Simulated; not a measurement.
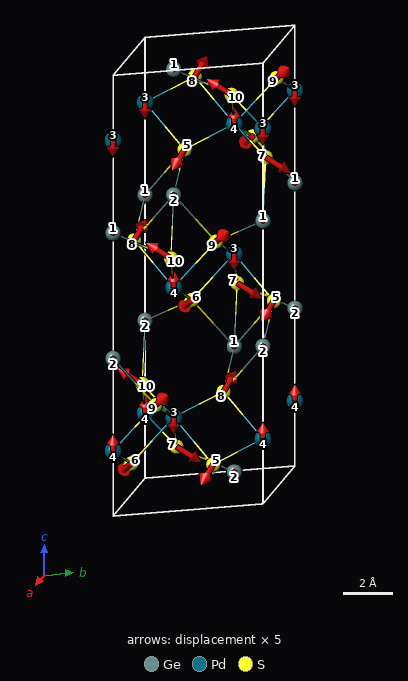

A relaxation of crystalline GePdS3 (built on the NaNbO3-148 type type). The starting structure is drawn; red arrows show the displacements (the part carried along by the change of the cell is left out), 5 times their true length.

A ball-and-stick model of the conventional cell (3 times the calculation's cell), seen slightly off an axis. Lengths and directions refer to the drawn axes.

Computed with an electronic-structure code, DFT, PBEsol, plane waves, PAW. (plane-wave cutoff 420 eV; k-point mesh 4 × 4 × 4; occupations fermi dirac; smearing width 0.03 eV; no spin polarisation; cell and atoms relaxed; force threshold 0.01 eV/Å; at most 120 steps)

### Which element moves most?

Sulfur: up to 0.26 Å, against 0.15 Å for palladium.

### Describe the change and its energy.

The largest moves relative to the cell, 0.26 Å, are those of S5, S6, S7, S8, S9 and S10. S7 goes roughly along [1 3 −1]. By element the largest moves are S 0.26 Å, Pd 0.15 Å, Ge 0.03 Å. The volume changes by −19.8 %, with a = b 6.499 → 6.139 Å (−5.5 %), c 18.709 → 16.812 Å (−10.1 %). Among the contacts that change: Ge1–S10 2.841 → 2.403 Å, Ge1–S5 2.937 → 2.635 Å, Pd3–S5 2.604 → 2.420 Å, Pd3–S10 2.308 → 2.421 Å. Bond angles that change, for instance: S5–Pd4–S9 158.5° → 168.7°, Pd3–S6–Pd4 101.9° → 94.7°, S5–Pd4–S8 78.1° → 85.3°. The space group stays R-3 (No. 148). The energy falls by 283 meV per atom in 7 accepted moves (8 points after the start). Largest force component: 2.2 eV/Å at the start, 0.0033 eV/Å at the end. The pressure goes from −8.27 to 0.01 GPa. The SCF was repeated once at an unchanged geometry on a basis and grid sized afresh for the cell, which shifted the energy by 0.6 meV per atom at most.

Limits of the set-up: without a dispersion correction the spacing of layers or molecules that only dispersion holds together is unreliable.

The PBEsol relaxation behind this (10 atoms in its input) needed 26 s of wall time on 4 threads of Arm Neoverse V2, with a peak memory of 0.77 GiB. The command was `dft run input.yaml --threads 4 --pin off --max-ram 4608MiB --backend cpu --events-out ev --progress --plain --runs-dir out`. The host was shared, so the time is rough. The program was a development build.
